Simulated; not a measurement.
## Run report: Hf5N4, geometry relaxation (part 1 of 2)

The run: geometry relaxation of Hf5N4 (slab, 9 atoms in the cell). Method and program: DFT PBEsol, scalar-relativistic, plane waves, PAW, no spin polarisation.

It belongs to a series of runs on one base structure; here: (1 1 1) slab, atoms relaxed.

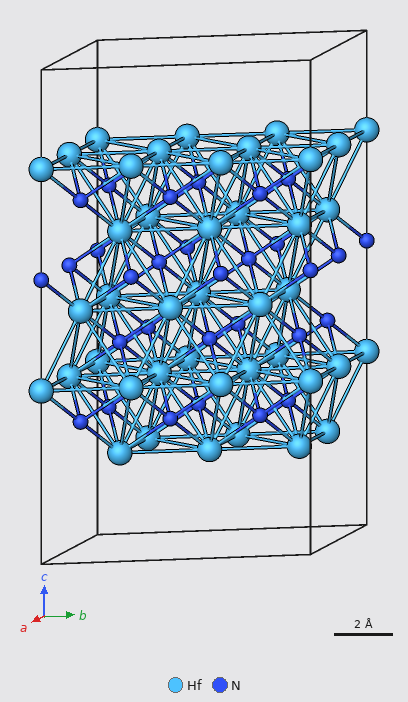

**Figure 1.** The starting structure (ball-and-stick view of the 2 × 3 repeat of the cell, with the vacuum cut short, seen slightly off an axis).

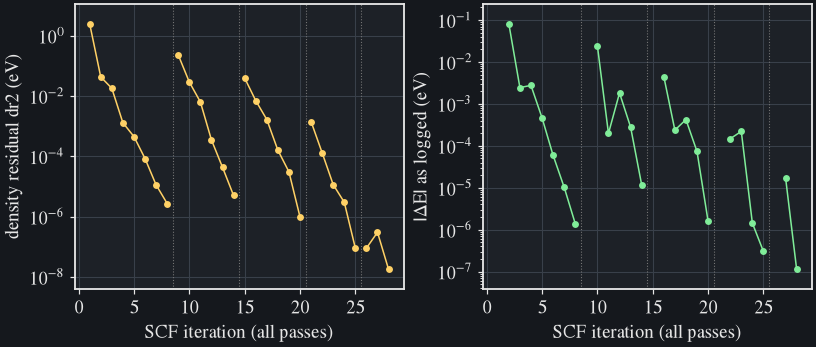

**Figure 2.** Convergence of the self-consistent field: density residual dr2 and size of the energy change against the SCF iteration. The dotted lines part the SCF passes of the relaxation: geometry steps, rejected trials and re-solves on a re-selected basis. The 5 passes take 3 to 8 iterations each, 28 in all.

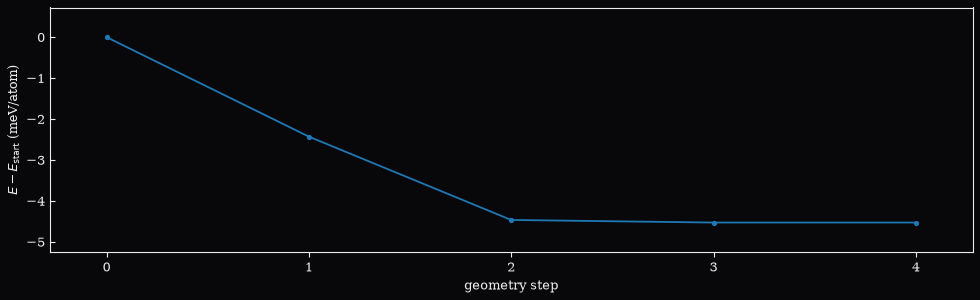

**Figure 3.** Progress of the relaxation, step by step (the first geometry is step 0 here and step 1 in the log).

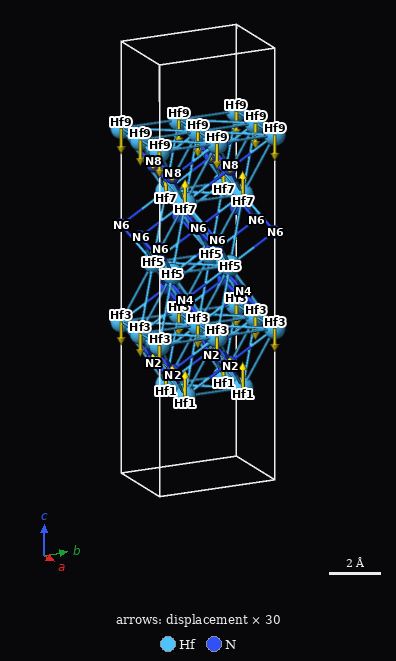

**Figure 4.** The starting structure with the displacements as yellow arrows, magnified 30 times (ball-and-stick view of the 2 × 2 repeat of the cell, with the vacuum cut short, seen slightly off an axis). The largest moves, 0.035 Å, are those of Hf1 and Hf9. Largest moves by element: Hf 0.035 Å, N 0.007 Å. The cell doesn't change. Among the contacts that change: Hf1–Hf3 3.183 → 3.128 Å, Hf3–Hf5 3.183 → 3.209 Å, Hf3–N4 2.251 → 2.268 Å, Hf1–N2 2.251 → 2.235 Å. The energy falls by 4.5 meV per atom in 4 geometry steps. The largest force component goes from 0.76 to 0.0049 eV/Å. (Atoms are counted from 1 in the order of the input.)

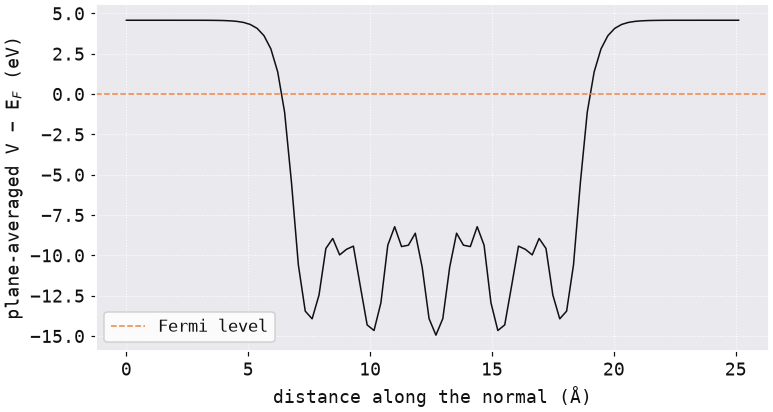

**Figure 5.** Plane average of the electrostatic potential energy of an electron across the cell, from the Fermi level. The vacuum level lies 4.57 eV above the Fermi level.

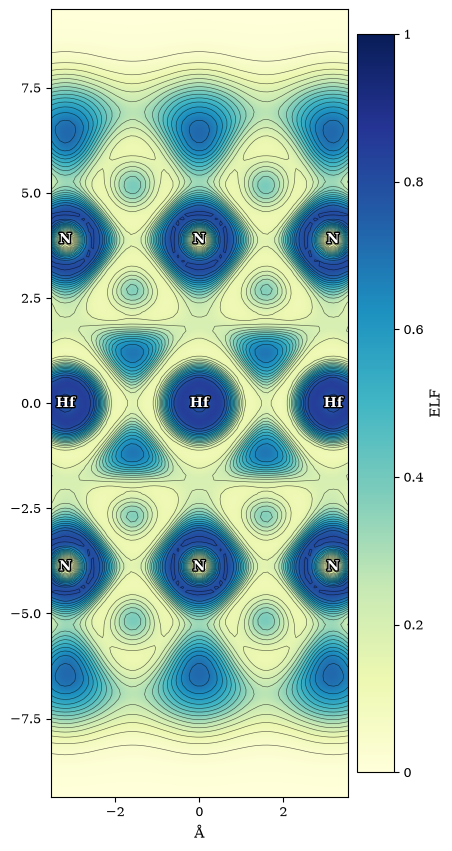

**Figure 6.** ELF on the (010) plane of the calculation cell, a cut from vacuum to vacuum. The plane passes through N and Hf nuclei. Hf–Hf (3.18 Å): the ELF is about 0.15 at the midpoint (no shared electron pair). The strong features right at Hf lie inside the PAW spheres (semicore, d or f shells) and say nothing about bonding. The plotted fields are those of the smooth pseudo-waves, so they aren't physical inside the PAW spheres.

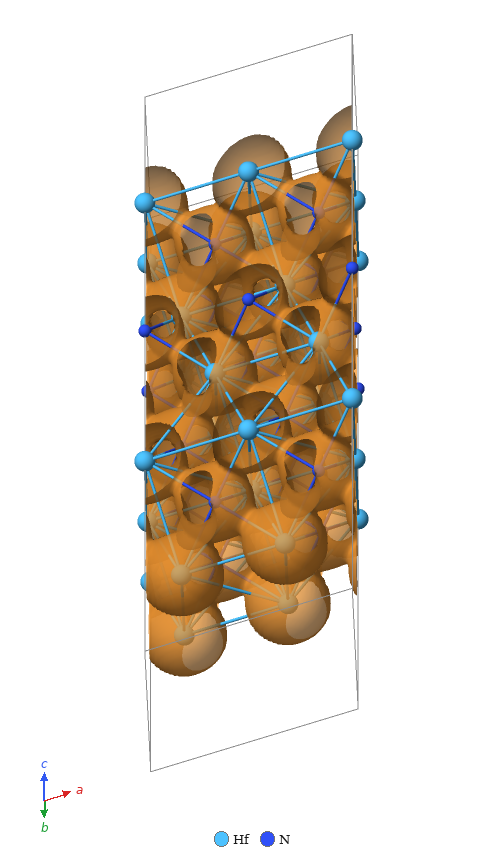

**Figure 7.** Isosurface of the valence electron density at 0.4 e/Å³ (orange), seen at an oblique angle. Sticks mark near contacts. At this value the density is joined into sheets; it holds about 90 % of the electrons treated as valence (semicore included). It is pinched off along the Hf–Hf (3.13 Å) and Hf–Hf (3.18 Å) contacts. On the grid the lowest density along these lines, outside the cores, is 0.53 e/Å³ (Hf–N, 2.23 Å), 0.2 e/Å³ (Hf–Hf, 3.13 Å) and 0.2 e/Å³ (Hf–Hf, 3.18 Å).

The input and output of the run follow.

## Input
```yaml
crystal:
  lattice:
    - [3.1830776067, 0.0, 0.0]
    - [-1.5915388034, 2.7566260697, 0.0]
    - [0.0, 0.0, 25.3958879309]
  atoms:
    - { symbol: Hf, position: [0.3333333333, 0.6666666667, 0.2953234012] }
    - { symbol: "N", position: [0.6666666667, 0.3333333333, 0.3464925509] }
    - { symbol: Hf, position: [0.0, 0.0, 0.3976617006] }
    - { symbol: "N", position: [0.3333333333, 0.6666666667, 0.4488308503] }
    - { symbol: Hf, position: [0.6666666667, 0.3333333333, 0.5] }
    - { symbol: "N", position: [0.0, 0.0, 0.5511691497] }
    - { symbol: Hf, position: [0.3333333333, 0.6666666667, 0.6023382994] }
    - { symbol: "N", position: [0.6666666667, 0.3333333333, 0.6535074491] }
    - { symbol: Hf, position: [0.0, 0.0, 0.7046765988] }
basis:
  ecutwfc: 420
kpoints:
  mp_grid: { grid: [12, 12, 1] }
hamiltonian:
  xc: pbesol
scf:
  occupations: { method: gaussian, width: 0.1 }
output:
  forces: true
  eigenvalues: true
  write_density: true
  write_potential: true
  elf: true
  volumetric_format: npy
relax:
  adjacent_minimum: "off"
  f_tol: 0.02
  max_steps: 60
efield:
  axis: 3
  dipole_correction: true
  ramp_width: 0.04
```

Launched with:
```bash
dft run input.yaml --threads 2 --pin off --max-ram 4096MiB --backend cpu --events-out ev --progress --plain --runs-dir out
```

## The program's output
```
Engine: dft, x86_64-unknown-linux-gnu
Pseudopotentials: kind: paw
Pseudopotential: Hf, paw, valence charge 26, recommended cutoff 420 eV (normal), Hf.paw
Pseudopotential: N, paw, valence charge 5, recommended cutoff 420 eV (normal), N.paw
Functional definition: PBEsol
  exchange = pbesol_x
  correlation = pbesol_c
Crystal: 9 atoms, lattice volume = 222.838 Å³
Basis set: ecut = 420 eV, 4393 PW (Γ), exchange–correlation on 48×48×360 points (8 copies of the dense FFT grid, shifted against one another)
Bands: 90, of which v1, the nominal top of the filled ones, is band 75 counted from 1 (74 counted from 0)
Symmetry: 6 space group operations
k-points: 19 of 144 (time reversal used)
Non-local potential: Hf, projectors of the file, l = 0: 3, l = 1: 2, l = 2: 2, l = 3: 3
Non-local potential: N, projectors of the file, l = 0: 2, l = 1: 2, l = 2: 1
PAW form: soft (Blöchl's): semilocal exchange-correlation on the pseudo side does not see the compensation charge
PAW frozen core: Hf, regenerated for the run's functional, and the local potential with it (the file was generated under x = pbe(κ = 0.804, μ = 0.2195149727645171), c = pbe(β = 0.06672455060314922))
PAW frozen core: N, regenerated for the run's functional, and the local potential with it (the file was generated under x = pbe(κ = 0.804, μ = 0.2195149727645171), c = pbe(β = 0.06672455060314922))
PAW one-centre angular grid: Hf, 590 points (default); XC on 64 Gauss nodes
PAW one-centre angular grid: N, 110 points (default); XC on 64 Gauss nodes
Initial density: superposition of atomic densities (neutral atoms: chi_scale 0, normalization atom), corrected by the library's trained network
Initial wavefunctions: pseudopotential atomic-orbital guess
Functional: x = pbesol(κ = 0.804, μ = 0.12345679012345678), c = pbesol(β = 0.046)
SCF iter   1: F=—  HF=-79516.707001 eV  |F-HF|=—  |Δ(HF+E_count)|=         —  Δρ=7.27e-3  dr2=2.49e0  ethr=1.77e-3  p=0.000 e·Å  D=2.33e-13 V/Å  ΔV_dip=-0.00 eV  dr2_dipole=7.59e-7  V_vac-E_F(+/−)=5.25/5.25 eV  ⟨swp⟩=6.6  Hψ=6632  notcnv=0  defer=22
efield: sawtooth ramp at fractional position 0.9800 (placed from the atoms, in the widest stretch of the axis that holds none; the zero of the levels goes with the place), width 0.0400; the density the first Hamiltonian is built on has a dipole p = 0.000 e·Å; the dipole correction subtracts the counter field D = 2.33e-13 V/Å, which shifts the + side's vacuum level by -0.00 eV against the − side's; the planar-averaged density in the ramp window peaks in size at 6.1e-5 e/Å³
preconditioner: auto → LDOS  [metal: Δε(μ)=0.006 eV  Ē_g=17.714 eV  σ=0.100 eV  W_gap=0.03  n_scr=74 (ndim 8)  ℏωp=29.4 eV  f_vac=0.453  D(μ)=7.00/eV (n_scr^D=48)  β→1.0]
SCF iter   2: F=—  HF=-79516.625510 eV  |F-HF|=—  |Δ(HF+E_count)|=   8.15e-2  Δρ=3.65e-3  dr2=4.30e-2  ethr=1.66e-3  p=0.000 e·Å  D=7.74e-5 V/Å  ΔV_dip=-0.00 eV  dr2_dipole=8.87e-5  V_vac-E_F(+/−)=4.68/4.69 eV  ⟨swp⟩=2.0  Hψ=2123  notcnv=0  defer=143
SCF iter   3: F=—  HF=-79516.627956 eV  |F-HF|=—  |Δ(HF+E_count)|=   2.45e-3  Δρ=1.85e-3  dr2=1.80e-2  ethr=2.87e-5  p=0.000 e·Å  D=1.95e-5 V/Å  ΔV_dip=-0.00 eV  dr2_dipole=6.06e-6  V_vac-E_F(+/−)=4.67/4.67 eV  ⟨swp⟩=2.3  Hψ=3105  notcnv=0  defer=143
SCF iter   4: F=—  HF=-79516.625194 eV  |F-HF|=—  |Δ(HF+E_count)|=   2.76e-3  Δρ=5.41e-4  dr2=1.30e-3  ethr=1.20e-5  p=0.000 e·Å  D=1.57e-5 V/Å  ΔV_dip=-0.00 eV  dr2_dipole=1.94e-6  V_vac-E_F(+/−)=4.62/4.62 eV  ⟨swp⟩=2.3  Hψ=2974  notcnv=0  defer=143
SCF iter   5: F=—  HF=-79516.624728 eV  |F-HF|=—  |Δ(HF+E_count)|=   4.66e-4  Δρ=2.38e-4  dr2=4.51e-4  ethr=8.68e-7  p=0.000 e·Å  D=6.29e-6 V/Å  ΔV_dip=-0.00 eV  dr2_dipole=7.37e-8  V_vac-E_F(+/−)=4.60/4.60 eV  ⟨swp⟩=3.0  Hψ=3692  notcnv=0  defer=142
SCF iter   6: F=—  HF=-79516.624669 eV  |F-HF|=—  |Δ(HF+E_count)|=   5.94e-5  Δρ=1.24e-4  dr2=8.44e-5  ethr=3.01e-7  p=0.000 e·Å  D=3.74e-6 V/Å  ΔV_dip=-0.00 eV  dr2_dipole=4.57e-10  V_vac-E_F(+/−)=4.59/4.59 eV  ⟨swp⟩=2.1  Hψ=2517  notcnv=0  defer=142
SCF iter   7: F=—  HF=-79516.624679 eV  |F-HF|=—  |Δ(HF+E_count)|=   1.03e-5  Δρ=4.31e-5  dr2=1.13e-5  ethr=5.63e-8  p=0.000 e·Å  D=1.11e-6 V/Å  ΔV_dip=-0.00 eV  dr2_dipole=1.50e-12  V_vac-E_F(+/−)=4.57/4.57 eV  ⟨swp⟩=2.5  Hψ=2707  notcnv=0  defer=142
SCF iter   8: F=-79516.624679 eV  HF=-79516.624680 eV  |F-HF|=1.62e-6  |Δ(HF+E_count)|=   1.40e-6  Δρ=1.90e-5  dr2=2.72e-6  ethr=6.67e-9  p=0.000 e·Å  D=1.10e-7 V/Å  ΔV_dip=-0.00 eV  dr2_dipole=2.05e-9  V_vac-E_F(+/−)=4.57/4.57 eV  ⟨swp⟩=23.6  Hψ=23723  notcnv=0
SCF 1 converged in 8 iterations: F = -79516.624679 eV  dr2 = 2.72e-6
  greatest PAW one-centre occupation: 0.998 electrons in one spin orbital (limit 2), on the Hf atom at site 0 (counted from 0), in its partial waves of l = 3
relax step   1: F+E_penalty+E_count = -79516.62467869 eV  Δ(F+E_penalty+E_count) = +0.000e0 eV  max|allowed force component| = 7.564e-1 eV/Å  Δτ_max = 0.0000 Å  (8 SCF iters, dr2 threshold 1.00e-5 eV, accepted)
Initial density: handed on by an earlier stage of this run
Initial wavefunctions: those handed on with the density
iter 1 solved again at ethr=1.58e-4 eV; its pass at ethr=3.10e-3 eV (dr2=2.37e-1 eV) is discarded
SCF iter   1: F=—  HF=-79516.673167 eV  |F-HF|=—  |Δ(HF+E_count)|=         —  Δρ=4.84e-3  dr2=2.31e-1  ethr=1.58e-4  p=0.000 e·Å  D=1.10e-7 V/Å  ΔV_dip=-0.00 eV  dr2_dipole=2.21e-9  V_vac-E_F(+/−)=4.59/4.59 eV  ⟨swp⟩=2.0  Hψ=4842  notcnv=0  defer=135
efield: sawtooth ramp at fractional position 0.9800 (handed on by an earlier solve), width 0.0400; the density the first Hamiltonian is built on has a dipole p = 0.000 e·Å; the dipole correction subtracts the counter field D = 1.10e-7 V/Å, which shifts the + side's vacuum level by -0.00 eV against the − side's; the planar-averaged density in the ramp window peaks in size at 1.2e-6 e/Å³
preconditioner: auto → LDOS  [metal: Δε(μ)=0.030 eV  Ē_g=17.751 eV  σ=0.100 eV  W_gap=0.17  n_scr=74 (ndim 8)  ℏωp=29.4 eV  f_vac=0.461  D(μ)=7.15/eV (n_scr^D=60)  β→1.0]
SCF iter   2: F=—  HF=-79516.648826 eV  |F-HF|=—  |Δ(HF+E_count)|=   2.43e-2  Δρ=1.96e-3  dr2=2.91e-2  ethr=1.54e-4  p=-0.000 e·Å  D=-1.55e-8 V/Å  ΔV_dip=0.00 eV  dr2_dipole=9.60e-12  V_vac-E_F(+/−)=4.55/4.55 eV  ⟨swp⟩=2.3  Hψ=2595  notcnv=0  defer=135
SCF iter   3: F=—  HF=-79516.648628 eV  |F-HF|=—  |Δ(HF+E_count)|=   1.98e-4  Δρ=1.31e-3  dr2=6.36e-3  ethr=1.94e-5  p=0.000 e·Å  D=2.19e-7 V/Å  ΔV_dip=-0.00 eV  dr2_dipole=1.09e-10  V_vac-E_F(+/−)=4.57/4.57 eV  ⟨swp⟩=2.2  Hψ=3069  notcnv=0  defer=140
SCF iter   4: F=—  HF=-79516.646807 eV  |F-HF|=—  |Δ(HF+E_count)|=   1.82e-3  Δρ=4.03e-4  dr2=3.50e-4  ethr=4.24e-6  p=0.000 e·Å  D=3.15e-8 V/Å  ΔV_dip=-0.00 eV  dr2_dipole=9.52e-12  V_vac-E_F(+/−)=4.56/4.56 eV  ⟨swp⟩=3.0  Hψ=3490  notcnv=0  defer=141
SCF iter   5: F=—  HF=-79516.646527 eV  |F-HF|=—  |Δ(HF+E_count)|=   2.80e-4  Δρ=1.28e-4  dr2=4.32e-5  ethr=2.34e-7  p=-0.000 e·Å  D=-1.03e-7 V/Å  ΔV_dip=0.00 eV  dr2_dipole=2.98e-12  V_vac-E_F(+/−)=4.57/4.57 eV  ⟨swp⟩=2.7  Hψ=3114  notcnv=0  defer=141
SCF iter   6: F=-79516.646540 eV  HF=-79516.646538 eV  |F-HF|=1.56e-6  |Δ(HF+E_count)|=   1.18e-5  Δρ=4.09e-5  dr2=5.04e-6  ethr=2.38e-8  p=-0.000 e·Å  D=-1.69e-7 V/Å  ΔV_dip=0.00 eV  dr2_dipole=6.80e-13  V_vac-E_F(+/−)=4.57/4.57 eV  ⟨swp⟩=24.8  Hψ=23888  notcnv=0
SCF 2 converged in 6 iterations: F = -79516.646540 eV  dr2 = 5.04e-6
  greatest PAW one-centre occupation: 0.998 electrons in one spin orbital (limit 2), on the Hf atom at site 8 (counted from 0), in its partial waves of l = 3
relax step   2: F+E_penalty+E_count = -79516.64654001 eV  Δ(F+E_penalty+E_count) = -2.186e-2 eV  max|allowed force component| = 3.550e-1 eV/Å  Δτ_max = 0.0594 Å  (6 SCF iters, dr2 threshold 3.58e-5 eV, accepted)
SCF iter   1: F=—  HF=-79516.670084 eV  |F-HF|=—  |Δ(HF+E_count)|=         —  Δρ=2.02e-3  dr2=3.95e-2  ethr=2.57e-4  p=-0.000 e·Å  D=-1.69e-7 V/Å  ΔV_dip=0.00 eV  dr2_dipole=3.75e-11  V_vac-E_F(+/−)=4.56/4.56 eV  ⟨swp⟩=2.0  Hψ=2690  notcnv=0  defer=144
efield: sawtooth ramp at fractional position 0.9800 (handed on by an earlier solve), width 0.0400; the density the first Hamiltonian is built on has a dipole p = -0.000 e·Å; the dipole correction subtracts the counter field D = -1.69e-7 V/Å, which shifts the + side's vacuum level by +0.00 eV against the − side's; the planar-averaged density in the ramp window peaks in size at 9.0e-7 e/Å³
preconditioner: auto → LDOS  [metal: Δε(μ)=0.008 eV  Ē_g=17.708 eV  σ=0.100 eV  W_gap=0.04  n_scr=74 (ndim 8)  ℏωp=29.4 eV  f_vac=0.457  D(μ)=8.24/eV (n_scr^D=74)  β→1.0]
SCF iter   2: F=—  HF=-79516.665580 eV  |F-HF|=—  |Δ(HF+E_count)|=   4.50e-3  Δρ=8.69e-4  dr2=7.03e-3  ethr=2.64e-5  p=-0.000 e·Å  D=-1.24e-7 V/Å  ΔV_dip=0.00 eV  dr2_dipole=8.02e-12  V_vac-E_F(+/−)=4.58/4.58 eV  ⟨swp⟩=2.0  Hψ=2267  notcnv=0  defer=144
SCF iter   3: F=—  HF=-79516.665343 eV  |F-HF|=—  |Δ(HF+E_count)|=   2.37e-4  Δρ=6.01e-4  dr2=1.66e-3  ethr=4.69e-6  p=-0.000 e·Å  D=-6.13e-10 V/Å  ΔV_dip=0.00 eV  dr2_dipole=5.01e-11  V_vac-E_F(+/−)=4.57/4.57 eV  ⟨swp⟩=2.2  Hψ=2772  notcnv=0  defer=144
SCF iter   4: F=—  HF=-79516.664920 eV  |F-HF|=—  |Δ(HF+E_count)|=   4.23e-4  Δρ=1.96e-4  dr2=1.60e-4  ethr=1.11e-6  p=-0.000 e·Å  D=-1.05e-7 V/Å  ΔV_dip=0.00 eV  dr2_dipole=4.88e-11  V_vac-E_F(+/−)=4.57/4.57 eV  ⟨swp⟩=3.0  Hψ=3495  notcnv=0  defer=144
SCF iter   5: F=—  HF=-79516.664847 eV  |F-HF|=—  |Δ(HF+E_count)|=   7.34e-5  Δρ=6.26e-5  dr2=3.06e-5  ethr=1.07e-7  p=-0.000 e·Å  D=-1.08e-7 V/Å  ΔV_dip=0.00 eV  dr2_dipole=3.43e-12  V_vac-E_F(+/−)=4.57/4.57 eV  ⟨swp⟩=2.8  Hψ=3309  notcnv=0  defer=144
SCF iter   6: F=-79516.664849 eV  HF=-79516.664848 eV  |F-HF|=4.04e-7  |Δ(HF+E_count)|=   1.60e-6  Δρ=1.83e-5  dr2=9.77e-7  ethr=5.25e-9  p=-0.000 e·Å  D=-9.38e-8 V/Å  ΔV_dip=0.00 eV  dr2_dipole=2.41e-13  V_vac-E_F(+/−)=4.57/4.57 eV  ⟨swp⟩=22.8  Hψ=22815  notcnv=0
SCF 3 converged in 6 iterations: F = -79516.664849 eV  dr2 = 9.77e-7
relax step   3: F+E_penalty+E_count = -79516.66484872 eV  Δ(F+E_penalty+E_count) = -1.831e-2 eV  max|allowed force component| = 8.693e-2 eV/Å  Δτ_max = 0.0231 Å  (6 SCF iters, dr2 threshold 7.88e-6 eV, accepted)
```

Cost: a run of the PBEsol relaxation behind this (9 atoms in its input) took 89 s on 2 threads of AMD EPYC 7R13 (Zen 3), with a peak memory of 0.85 GiB. The host was shared, and the program was a development build.
